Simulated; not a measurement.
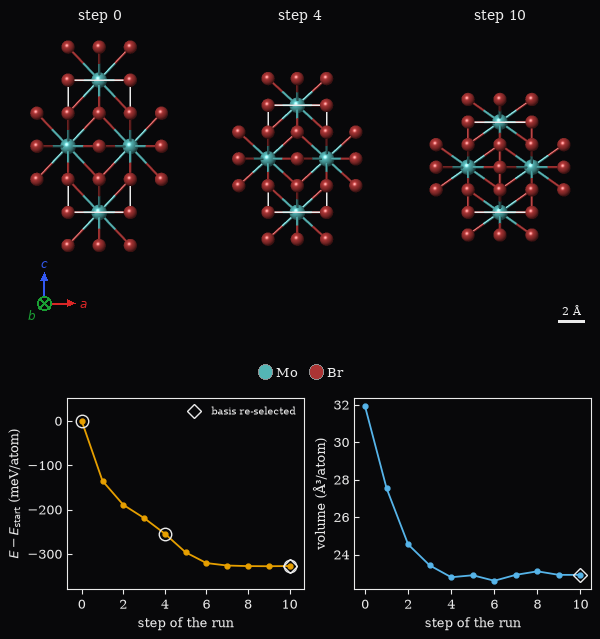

Frames of a relaxation of solid MoBr3 (a generated structure, set up in I4/mmm) (coarse preliminary run), marked on the history of the run. The picture is a ball-and-stick view of the conventional cell (2 times the calculation's cell), seen along the b axis. Lengths and directions refer to the drawn axes.

Method: DFT PBE, scalar-relativistic, plane waves, PAW.

The input:
```yaml
crystal:
  lattice:
    - [-2.46760214, 2.46760214, 5.24072439]
    - [2.46760214, -2.46760214, 5.24072439]
    - [2.46760214, 2.46760214, -5.24072439]
  atoms:
    - { symbol: Mo, position: [0.5, 0.5, 0.0], spin: 1.0 }
    - { symbol: Br, position: [0.75, 0.25, 0.5] }
    - { symbol: Br, position: [0.25, 0.75, 0.5] }
    - { symbol: Br, position: [0.0, 0.0, 0.0] }
basis:
  ecutwfc: 420
kpoints:
  mp_grid: { grid: [6, 6, 6] }
hamiltonian:
  xc: pbe
scf:
  occupations: { method: gaussian, width: 0.1 }
  lower_state_search: "off"
output:
  forces: true
  stress: true
  eigenvalues: true
  populations: true
magnetization:
  spin_polarized: true
relax:
  adjacent_minimum: "off"
  f_tol: 0.04
  max_steps: 70
  cell: { stress_tol: 0.4 }
```

Command:
```bash
dft run input.yaml --threads 1 --pin off --max-ram 2560MiB --backend cpu --events-out ev --progress --plain --runs-dir out
```

### Describe the path.

The energy falls by 327 meV per atom in 9 accepted moves (10 points after the start). All forces vanish by symmetry, so only the cell relaxes. The pressure goes from −5.57 to 0.01 GPa. At 1 point the geometry stayed and the basis and grid were re-selected for the new cell (energy shift of 0.4 meV per atom at most each time). No atom moves by more than 0.005 Å relative to the cell. The volume changes by −28.2 %, with a = b 4.935 → 5.060 Å (+2.5 %), c 10.481 → 7.161 Å (−31.7 %). Some distances before and after: Mo1–Br4 5.241 → 3.581 Å, Mo1–Br2 3.599 → 3.099 Å, Br2–Br4 3.599 → 3.099 Å, Mo1–Br4 (another image) 3.490 → 3.578 Å. The space group (tolerance 0.01 Å) goes from I4/mmm (No. 139) to Fm-3m (No. 225). Cost: 4.2 min on 1 thread of Intel(R) Xeon(R) Processor @ 2.50GHz (Skylake/Cascade Lake) (shared host), peak memory 0.54 GiB. Energy changes below include the shifts from bases selected anew. From step 0 to 4: volume −28.6 %, energy −254 meV per atom. From step 4 to 10: volume +0.6 %, energy −72.9 meV per atom.
